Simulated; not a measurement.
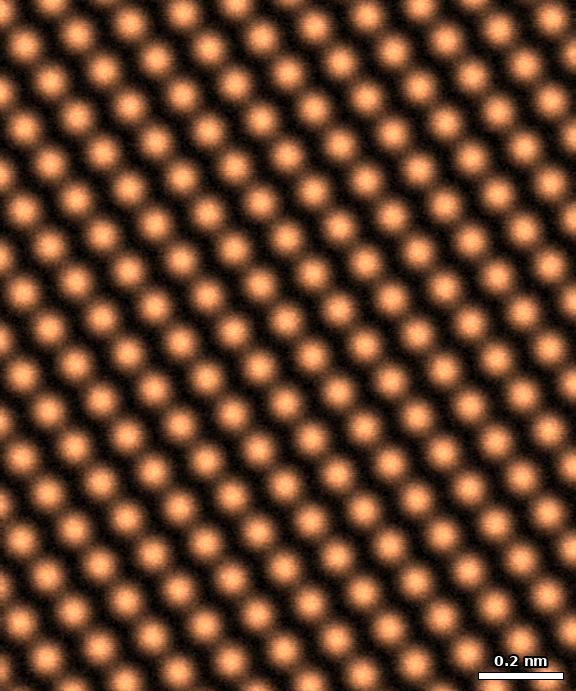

Integrated-DPC-like image of Co (Fd-3m, No. 227) along [210]. Simulated as the projected potential of neutral atoms (B = 0.8 Å²) blurred by a 0.50 Å probe, the thin-sample limit of integrated differential phase contrast. Shot noise and a slight drift were added. Atomic positions: the input geometry of a calculation; the starting structure was generated, so it need not be a known form of this composition.

### Interpret the image.

The columns repeat on a centred rectangular net of 1.07 × 2.39 Å (plane group c2mm). All columns are alike (Co). The shortest distance between visible columns is 1.07 Å in projection. Along the beam the structure repeats every 10.71 Å (by the cell; the image doesn't show it).

Timing: the calculation behind this (2 atoms in its input) needed 13 s of wall time on 2 threads (processor not recorded). The program was a development build.
